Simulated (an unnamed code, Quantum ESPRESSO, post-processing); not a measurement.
# Gate doping of 1T-GeCl2, 1 layer, part 5 of 7

How rigid are the bands of 1T-GeCl2, 1 layer under field-effect doping?

Quantum ESPRESSO 7.5; plane-wave DFT, LDA, GBRV ultrasoft pseudopotentials; geometry by the unnamed code with PAW datasets.

So far. Step 7 (Self-consistent run: charge -0.016 e against a gate): The run needed 12 iterations to bring the estimated error under 1e-07 Ry. Step 8 (Valence density): The density integrates to 28.016 electrons, as the 28.02 of the input ask.

## (12) Valence density

Contents of g2.rho.in:

```
&inputpp
  prefix = 'g2'
  outdir = './out'
  filplot = 'g2.rho.dat'
  plot_num = 0
/
```

The run is started by

```
$ OMP_NUM_THREADS=1 mpirun -n 4 pp.x -in g2.rho.in > g2.rho.out
```

Numbers from this step:

```
electrons by integration : 28.05 e
```

## (13) Potential by pp.x

The vacuum level is read from the electrostatic potential (plot_num = 11), averaged over planes.

Contents of g2.pot.in:

```
&inputpp
  prefix = 'g2'
  outdir = './out'
  filplot = 'g2.pot.dat'
  plot_num = 11
/
```

The run is started by

```
$ OMP_NUM_THREADS=1 mpirun -n 4 pp.x -in g2.pot.in > g2.pot.out
```

## (14) Band structure: charge -0.048 e against a gate

Contents of g2.bands.in:

```
&control
  prefix = 'g2.bands'
  outdir = './out'
  pseudo_dir = './pseudo'
  calculation = 'bands'
  tefield = .true.
  dipfield = .true.
  gate = .true.
/
&system
  ibrav = 0
  nat = 3
  ntyp = 2
  ecutwfc = 40
  ecutrho = 200
  occupations = 'smearing'
  smearing = 'fd'
  degauss = 0.004
  edir = 3
  emaxpos = 0.223885
  eopreg = 0.01
  eamp = 0.0
  zgate = 0.235885
  block = .true.
  block_1 = 0.154545
  block_2 = 0.317224
  block_height = 2.0
  tot_charge = -0.048
  nbnd = 20
/
&electrons
  conv_thr = 1e-07
  mixing_beta = 0.4
  electron_maxstep = 120
  mixing_mode = 'local-TF'
/
ATOMIC_SPECIES
  Cl  35.4500  cl_lda_v1.4.uspp.F.UPF
  Ge  72.6300  ge_lda_v1.4.uspp.F.UPF
CELL_PARAMETERS angstrom
  3.93844603815693 0.00000000000000 0.00000000000000
  -1.96922301907847 3.41079432047808 -0.00000000000000
  0.00000000000000 0.00000000000000 24.58830051540000
ATOMIC_POSITIONS crystal
  Cl  0.666666666667 0.333333333333 0.440253082056
  Ge  0.000000000000 -0.000000000000 0.500000056772
  Cl  0.333333333333 0.666666666667 0.559746861172
K_POINTS crystal_b
4
  0.0000000000 0.0000000000 0.0000000000 14
  0.5000000000 0.0000000000 0.0000000000 14
  0.3333333333 0.3333333333 0.0000000000 14
  0.0000000000 0.0000000000 0.0000000000 1
```

The run is started by

```
$ cp -r out/g2.save out/g2.bands.save
$ cp out/g2.xml out/g2.bands.xml
$ OMP_NUM_THREADS=1 mpirun -n 4 pw.x -nk 4 -in g2.bands.in > g2.bands.out
```

Log:

```text
[banner, memory and clock lines left out]
Program PWSCF v.7.5 starts
[citation notice left out]

[...]
Message from routine setup:
[...]
bravais-lattice index     =            0
     lattice parameter (alat)  =       7.4426  a.u.
     unit-cell volume          =    2228.9768 (a.u.)^3
     number of atoms/cell      =            3
     number of atomic types    =            2
     number of electrons       =        28.05
     number of Kohn-Sham states=           20
     kinetic-energy cutoff     =      40.0000  Ry
     charge density cutoff     =     200.0000  Ry
     Exchange-correlation=  SLA  PZ   NOGX NOGC
                           (   1   1   0   0   0   0   0)

[...]
PseudoPot. # 1 for Cl read from file:
     ./pseudo/cl_lda_v1.4.uspp.F.UPF
     Pseudo is Ultrasoft + core correction, Zval =  7.0
     Generated by new atomic code, or converted to UPF format
     Using radial grid of  909 points,  6 beta functions with:
                l(1) =   0
                l(2) =   0
                l(3) =   1
                l(4) =   1
                l(5) =   2
                l(6) =   2
     Q(r) pseudized with  8 coefficients,  rinner =    1.300   1.300   1.300
                                                       1.300   1.300

     PseudoPot. # 2 for Ge read from file:
     ./pseudo/ge_lda_v1.4.uspp.F.UPF
     Pseudo is Ultrasoft + core correction, Zval = 14.0
     Generated by new atomic code, or converted to UPF format
     Using radial grid of  873 points,  6 beta functions with:
                l(1) =   0
                l(2) =   0
                l(3) =   1
                l(4) =   1
                l(5) =   2
                l(6) =   2
     Q(r) pseudized with  8 coefficients,  rinner =    1.400   1.400   1.400
                                                       1.400   1.400

     atomic species   valence    mass     pseudopotential
     Cl                7.00    35.45000     Cl( 1.00)
     Ge               14.00    72.63000     Ge( 1.00)

      6 Sym. Ops. (no inversion) found

                                    s                        frac. trans.

      isym =  1     identity

 cryst.   s( 1) = (     1          0          0      )
                  (     0          1          0      )
                  (     0          0          1      )

 cart.    s( 1) = (  1.0000000  0.0000000  0.0000000 )
                  (  0.0000000  1.0000000  0.0000000 )
                  (  0.0000000  0.0000000  1.0000000 )

      isym =  2     120 deg rotation - cryst. axis [0,0,1]

 cryst.   s( 2) = (     0          1          0      )
                  (    -1         -1          0      )
                  (     0          0          1      )

 cart.    s( 2) = ( -0.5000000 -0.8660254  0.0000000 )
                  (  0.8660254 -0.5000000  0.0000000 )
                  (  0.0000000  0.0000000  1.0000000 )

      isym =  3     120 deg rotation - cryst. axis [0,0,-1]

 cryst.   s( 3) = (    -1         -1          0      )
                  (     1          0          0      )
                  (     0          0          1      )

 cart.    s( 3) = ( -0.5000000  0.8660254  0.0000000 )
                  ( -0.8660254 -0.5000000  0.0000000 )
                  (  0.0000000  0.0000000  1.0000000 )

      isym =  4     inv. 180 deg rotation - cart. axis [1,0,0]

 cryst.   s( 4) = (    -1          0          0      )
                  (     1          1          0      )
                  (     0          0          1      )

 cart.    s( 4) = ( -1.0000000 -0.0000000  0.0000000 )
                  (  0.0000000  1.0000000  0.0000000 )
                  (  0.0000000  0.0000000  1.0000000 )

      isym =  5     inv. 180 deg rotation - cryst. axis [0,1,0]

 cryst.   s( 5) = (     1          1          0      )
                  (     0         -1          0      )
                  (     0          0          1      )

 cart.    s( 5) = (  0.5000000  0.8660254  0.0000000 )
                  (  0.8660254 -0.5000000  0.0000000 )
                  (  0.0000000  0.0000000  1.0000000 )

      isym =  6     inv. 180 deg rotation - cryst. axis [1,1,0]

 cryst.   s( 6) = (     0         -1          0      )
                  (    -1          0          0      )
                  (     0          0          1      )

 cart.    s( 6) = (  0.5000000 -0.8660254  0.0000000 )
                  ( -0.8660254 -0.5000000  0.0000000 )
                  (  0.0000000  0.0000000  1.0000000 )

[...]
number of k points=    43  Fermi-Dirac smearing, width (Ry)=  0.0040
[...]
Dense  grid:   106397 G-vectors     FFT dimensions: (  36,  36, 216)

     Smooth grid:    75937 G-vectors     FFT dimensions: (  30,  30, 192)

     Adding charged plate to compensate the charge of the system - add_gatefield
     see PRB 89, 245406 (2014), works only for 2D systems perpendicular to z
                                i.e. 3rd lattice vector is (0,0,c)

        prefactor of the potential in [Ha a.u.]:    -0.006287
               position of the gate within cell:     0.23589
         ion-gate + gate-gate contribution to the total energy:    -3.145646
                         gate-gate contribution:     0.002337

        Adding potential to prevent charge spilling into region of the gate
        Potential is linearly increased and decreased within the first/last eopreg of block_size
        block_size =  0.16268 in units of unit cell length
        block_height =  2.00000 in Ry

     The potential is recalculated from file :
     ./out/g2.bands.save/charge-density

     negative rho (up, down):  2.956E-02 0.000E+00

     Adding external electric field

     Computed dipole along edir(3) :
        Elec. dipole         -1.6828 Ry au,         -4.2772 Debye
        Ion. dipole          -1.6850 Ry au,         -4.2829 Debye
        Dipole               -0.4021 Ry au,         -1.0220 Debye
        Dipole field         -0.0023 Ry au,

        Potential amp.        0.2086 Ry
        Total length         46.0005 bohr

     Starting wfcs are   17 randomized atomic wfcs +    3 random wfcs

     Band Structure Calculation
     Davidson diagonalization with overlap

     Computing kpt #:     1  of    11 on this pool

     Computing kpt #:     2  of    11 on this pool

     Computing kpt #:     3  of    11 on this pool

     Computing kpt #:     4  of    11 on this pool

     Computing kpt #:     5  of    11 on this pool

     Computing kpt #:     6  of    11 on this pool

     Computing kpt #:     7  of    11 on this pool

     Computing kpt #:     8  of    11 on this pool

     Computing kpt #:     9  of    11 on this pool

     Computing kpt #:    10  of    11 on this pool

     Computing kpt #:    11  of    11 on this pool

     ethr =  3.57E-10,  avg # of iterations = 56.0

     End of band structure calculation

          k = 0.0000 0.0000 0.0000 (  9567 PWs)   bands (ev):

   -28.5008 -28.5008 -28.4913 -28.4913 -28.4912 -19.1264 -18.4625 -11.0333
    -6.4573  -6.4573  -6.3399  -6.3162  -6.3162  -5.3695  -2.2281  -0.7295
    -0.7295   2.0997   2.5711   2.7302

          k = 0.0357 0.0206 0.0000 (  9541 PWs)   bands (ev):

   -28.5008 -28.5007 -28.4914 -28.4913 -28.4912 -19.1203 -18.4599 -11.0395
    -6.5377  -6.4925  -6.3450  -6.3229  -6.2950  -5.3218  -2.1839  -0.7468
    -0.7152   2.1234   2.5923   2.7415

[...]
```

This step gave:

```
valence top, on the run's zero       : -4.695 eV
conduction bottom, on the run's zero : -2.228 eV
gap by band count                    : 2.466 eV
```

Band numbers count within the set of bands kept for display. Electronic bands along the path, in eV, zero at the Fermi level; # counts the bands kept:

| point | #3 | #4 | #5 | #6 | #7 | #8 | #9 | #10 |
| --- | --- | --- | --- | --- | --- | --- | --- | --- |
| Γ | -4.32 | -4.29 | -4.29 | -3.35 | -0.20 | 1.29 | 1.29 | 4.12 |
| M | -5.16 | -4.30 | -4.29 | -3.23 | 0.86 | 2.10 | 2.41 | 4.31 |
| K | -5.73 | -4.39 | -4.33 | -2.67 | 1.90 | 1.91 | 2.28 | 5.82 |
| Γ | -4.32 | -4.29 | -4.29 | -3.35 | -0.20 | 1.29 | 1.29 | 4.12 |

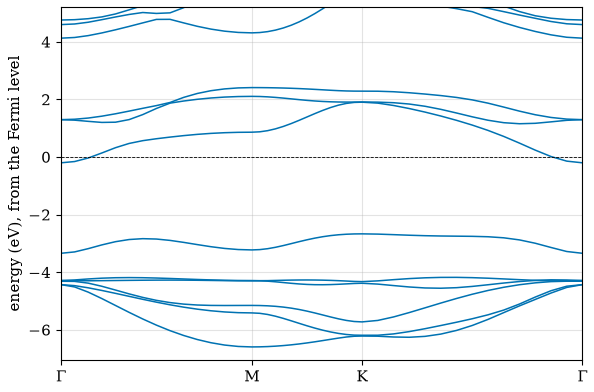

Electronic bands along the path.

An edge by band count lies at the Fermi level or within reach of the smearing, so that band is partly filled.

Along this path the valence top lies at K and the conduction bottom at Γ.

## (15) Induced charge

The planar mean by z:

| z (Å) | planar mean (e/Å³) |
| --- | --- |
| 5 | -9.9e-9 |
| 6 | -2.3e-7 |
| 7 | -5.2e-6 |
| 8 | 1.0e-5 |
| 9 | 5.6e-4 |
| 10 | 0.00211 |
| 11 | 9.6e-4 |
| 12 | -4.5e-4 |
| 13 | 4.6e-4 |
| 14 | 5.3e-5 |
| 15 | -5.5e-5 |
| 16 | -1.4e-6 |
| 17 | 4.0e-7 |
| 18 | 7.7e-8 |

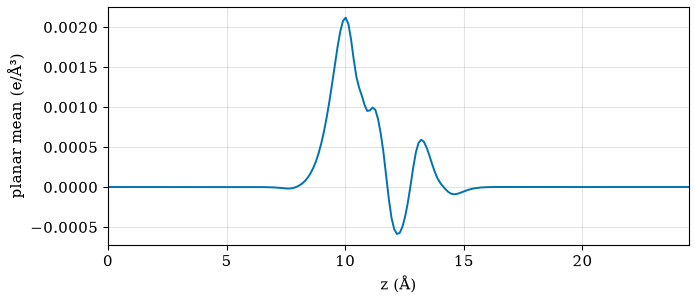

Planar mean, plotted against z.

Table of running integral, electrons below z by z:

| z (Å) | running integral, electrons below z (e/Å²) |
| --- | --- |
| 6 | -8.6e-8 |
| 7 | -2.0e-6 |
| 8 | -1.2e-5 |
| 9 | 2.2e-4 |
| 10 | 0.00169 |
| 11 | 0.00308 |
| 12 | 0.00349 |
| 13 | 0.00329 |
| 14 | 0.00365 |
| 15 | 0.00359 |
| 16 | 0.00357 |
| 17 | 0.00357 |
| 18 | 0.00357 |
| 19 | 0.00357 |
| 20 | 0.00357 |
| 21 | 0.00357 |
| 22 | 0.00357 |
| 23 | 0.00357 |
| 24 | 0.00357 |

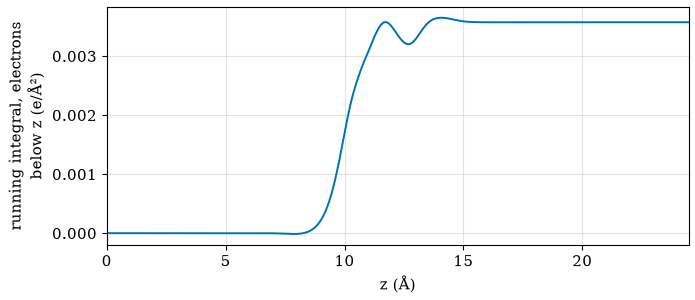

Running integral, electrons below z against z.

## (16) Ground state: charge -0.0959 e against a gate

Contents of g3.in:

```
&control
  prefix = 'g3'
  outdir = './out'
  pseudo_dir = './pseudo'
  calculation = 'scf'
  tprnfor = .true.
  tefield = .true.
  dipfield = .true.
  gate = .true.
/
&system
  ibrav = 0
  nat = 3
  ntyp = 2
  ecutwfc = 40
  ecutrho = 200
  occupations = 'smearing'
  smearing = 'fd'
  degauss = 0.004
  edir = 3
  emaxpos = 0.223885
  eopreg = 0.01
  eamp = 0.0
  zgate = 0.235885
  block = .true.
  block_1 = 0.154545
  block_2 = 0.317224
  block_height = 2.0
  tot_charge = -0.0959
  nbnd = 20
/
&electrons
  conv_thr = 1e-07
  mixing_beta = 0.4
  electron_maxstep = 120
  mixing_mode = 'local-TF'
  startingpot = 'file'
/
ATOMIC_SPECIES
  Cl  35.4500  cl_lda_v1.4.uspp.F.UPF
  Ge  72.6300  ge_lda_v1.4.uspp.F.UPF
CELL_PARAMETERS angstrom
  3.93844603815693 0.00000000000000 0.00000000000000
  -1.96922301907847 3.41079432047808 -0.00000000000000
  0.00000000000000 0.00000000000000 24.58830051540000
ATOMIC_POSITIONS crystal
  Cl  0.666666666667 0.333333333333 0.440253082056
  Ge  0.000000000000 -0.000000000000 0.500000056772
  Cl  0.333333333333 0.666666666667 0.559746861172
K_POINTS automatic
  12 12 1 0 0 0
```

The run is started by

```
$ cp -r out/g2.save out/g3.save
$ OMP_NUM_THREADS=1 mpirun -n 4 pw.x -nk 4 -in g3.in > g3.out
```

Log:

```text
[banner, memory and clock lines left out]
Program PWSCF v.7.5 starts
[...]
Message from routine setup:
[...]
number of electrons       =        28.10
     number of Kohn-Sham states=           20
     kinetic-energy cutoff     =      40.0000  Ry
     charge density cutoff     =     200.0000  Ry
[...]
number of k points=    19  Fermi-Dirac smearing, width (Ry)=  0.0040
[...]
Dense  grid:   106397 G-vectors     FFT dimensions: (  36,  36, 216)
[...]
The initial density is read from file :
[...]
negative rho (up, down):  2.961E-02 0.000E+00
[...]
Starting wfcs are   17 randomized atomic wfcs +    3 random wfcs
[...]
negative rho (up, down):  3.090E-02 0.000E+00
[...]
estimated scf accuracy    <       0.04155575 Ry
[...]
negative rho (up, down):  3.666E-02 0.000E+00
[...]
estimated scf accuracy    <       0.02362246 Ry
[...]
negative rho (up, down):  3.827E-02 0.000E+00
[...]
estimated scf accuracy    <       0.00170405 Ry
[...]
negative rho (up, down):  3.771E-02 0.000E+00
[...]
estimated scf accuracy    <       0.00025704 Ry
[...]
negative rho (up, down):  3.530E-02 0.000E+00
[...]
estimated scf accuracy    <       0.00014351 Ry
[...]
negative rho (up, down):  3.322E-02 0.000E+00
[...]
estimated scf accuracy    <       0.00008658 Ry
[...]
negative rho (up, down):  3.206E-02 0.000E+00
[...]
estimated scf accuracy    <       0.00006864 Ry
[...]
negative rho (up, down):  3.100E-02 0.000E+00
[...]
estimated scf accuracy    <       0.00003071 Ry
[...]
negative rho (up, down):  3.093E-02 0.000E+00
[...]
estimated scf accuracy    <       0.00001172 Ry
[...]
negative rho (up, down):  3.001E-02 0.000E+00
[...]
estimated scf accuracy    <       0.00000744 Ry
[...]
negative rho (up, down):  2.996E-02 0.000E+00
[...]
estimated scf accuracy    <       0.00000178 Ry
[...]
negative rho (up, down):  2.972E-02 0.000E+00
[...]
estimated scf accuracy    <       0.00000037 Ry
[...]
negative rho (up, down):  2.961E-02 0.000E+00
[...]
Total length         46.0005 bohr
[...]
estimated scf accuracy    <       0.00000020 Ry
[...]
negative rho (up, down):  2.958E-02 0.000E+00
[...]
Computed dipole along edir(3) :
[...]
Dipole               -0.7937 Ry au,         -2.0175 Debye
        Dipole field         -0.0045 Ry au,
        Potential amp.        0.4117 Ry
        Total length         46.0005 bohr
[...]
the Fermi energy is    -1.6154 ev
!    total energy              =    -285.26123210 Ry
     estimated scf accuracy    <       0.00000005 Ry
     smearing contrib. (-TS)   =      -0.00013801 Ry
     internal energy E=F+TS    =    -285.26109409 Ry
[...]
one-electron contribution =   -1272.88392665 Ry
     hartree contribution      =     647.19346157 Ry
     xc contribution           =     -75.85893641 Ry
     ewald contribution        =     422.56017574 Ry
     electric field correction =       0.00355191 Ry
     gate field correction     =      -6.27542025 Ry
     convergence has been achieved in  14 iterations
     negative rho (up, down):  2.958E-02 0.000E+00
[...]
Total force =     0.024078     Total SCF correction =     0.001387
[...]
```

This step gave:

* Fermi energy: -1.615 eV

## (17) Valence density

Contents of g3.rho.in:

```
&inputpp
  prefix = 'g3'
  outdir = './out'
  filplot = 'g3.rho.dat'
  plot_num = 0
/
```

The run is started by

```
$ OMP_NUM_THREADS=1 mpirun -n 4 pp.x -in g3.rho.in > g3.rho.out
```

Numbers from this step:

```
electrons by integration : 28.10 e
```

## (18) Electrostatic potential

Contents of g3.pot.in:

```
&inputpp
  prefix = 'g3'
  outdir = './out'
  filplot = 'g3.pot.dat'
  plot_num = 11
/
```

The run is started by

```
$ OMP_NUM_THREADS=1 mpirun -n 4 pp.x -in g3.pot.in > g3.pot.out
```

Each curve counts from the Fermi level of its own run.

The potential energy (1.2×10¹³ electrons per cm²) oscillates, so the rows of the table below give means over windows of 2 Å about each position, cut where the curve ends. Its maxima inside the range that stand out by 2 % of the span (Å: eV): 5.5: 32.0, 11.5: -3.33, 13.1: -3.31. Its minima: 10.8: -10.0, 12.3: -6.85, 13.8: -9.97.

The runs together. The potential energy by z; means over each step:

| z (Å) | 1.2×10¹³ electrons per cm² (eV) | 3.6×10¹³ electrons per cm² (eV) | 7.1×10¹³ electrons per cm² (eV) |
| --- | --- | --- | --- |
| 0 | 4.76 | 4.66 | 4.53 |
| 2 | 4.76 | 4.66 | 4.53 |
| 4 | 19.4 | 19.3 | 19.2 |
| 6 | 31.4 | 30.1 | 28.3 |
| 8 | 13.5 | 12.4 | 10.9 |
| 10 | -0.381 | -0.706 | -1.15 |
| 12 | -5.53 | -5.66 | -5.83 |
| 14 | -3.17 | -3.27 | -3.39 |
| 16 | 4.68 | 4.58 | 4.44 |
| 18 | 4.76 | 4.66 | 4.53 |
| 20 | 4.76 | 4.66 | 4.53 |
| 22 | 4.76 | 4.66 | 4.53 |
| 24 | 4.76 | 4.66 | 4.53 |

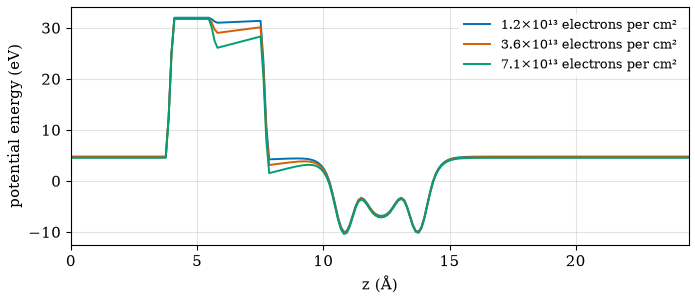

Potential energy, plotted against z.

(Continued in part 6 of 7.)

[Logs are printed without paths, hosts, clocks, repeated set-up lines and the standing remarks that a program may print on its own settings, such as how far it seeks lower states.]

[Hosts, paths, dates, database ids (printed as entryN), source tags and the programs' standing remarks are cut or masked in the printed files.]

[Maps of the electrostatic potential energy from the unnamed code leave out the sawtooth potential of an applied field or a dipole correction, so their vacuum need not be flat; planar profiles and work functions include it.]
